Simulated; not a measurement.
System: Na$_{3}$MgPCO$_{7}$.

```
Na Mg P C O
1.0
     5.17318    0.00000    0.00000
     0.00000    6.63844    0.00000
    -0.04762    0.00000    8.85583
Na Mg P C O
6 2 2 2 14
Cartesian
  3.8610 6.6006 2.3472
  1.2646 3.2814 6.5086
  1.2646 0.0378 6.5086
  3.8610 3.3571 2.3472
  3.9032 1.6596 8.1332
  1.2223 4.9788 0.7226
  4.0156 4.9788 5.7258
  1.1100 1.6596 3.1300
  3.6314 1.6596 5.1820
  1.4941 4.9788 3.6738
  3.7315 4.9788 8.2966
  1.3940 1.6596 0.5592
  4.9109 4.9788 7.7465
  0.2147 1.6596 1.1093
  2.6843 4.9788 7.5207
  2.4413 1.6596 1.3351
  3.6497 4.9788 0.7278
  1.4758 1.6596 8.1281
  3.9990 2.9098 6.0392
  1.1266 6.2290 2.8166
  1.1266 3.7287 2.8166
  3.9990 0.4095 6.0392
  4.3784 1.6596 3.8227
  0.7472 4.9788 5.0331
  3.0356 4.9788 3.9510
  2.0900 1.6596 4.9048
```

Space group P2₁/m.

All numbers below come from DFT, PBE, plane-wave PAW, default files, scalar-relativistic.

> What will maps of the valence pseudo-density and electron localisation function show?

C–O (1.29 Å): the density is about 2.8 e/Å³ at the midpoint; the ELF peaks at about 0.85 between the atoms.
P–O (1.55 Å): the density is about 1.7 e/Å³ at the midpoint; the ELF peaks at about 0.85 between the atoms (a polar covalent bond).
Mg–O (2.03 Å): ρ at the midpoint is about 0.37 e/Å³; the ELF peaks at about 0.85 in the valence shell of O, 0.7 Å from its nucleus, and is about 0.35 at the midpoint: a largely ionic contact.
Na–O (2.33 Å): ρ at the midpoint is about 0.18 e/Å³; the ELF peaks at about 0.90 in the valence shell of O, 0.6 Å from its nucleus, and is about 0.15 at the midpoint (an ionic contact with no shared pair).

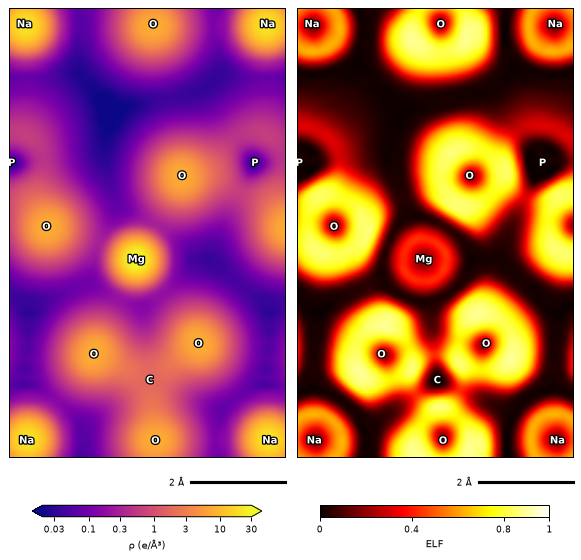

Computed valence pseudo-density and electron localisation function on the (010) plane of the conventional cell, in this order. 

The run behind this (26 atoms in its input) took 58 s of wall time on one thread of Arm Neoverse V1, with a peak memory of 0.78 GiB. Launch command: `dft run input.yaml --threads 1 --pin off --max-ram 3072MiB --backend cpu --events-out ev --progress --plain --runs-dir out`. The host was shared, and the program was a development build.
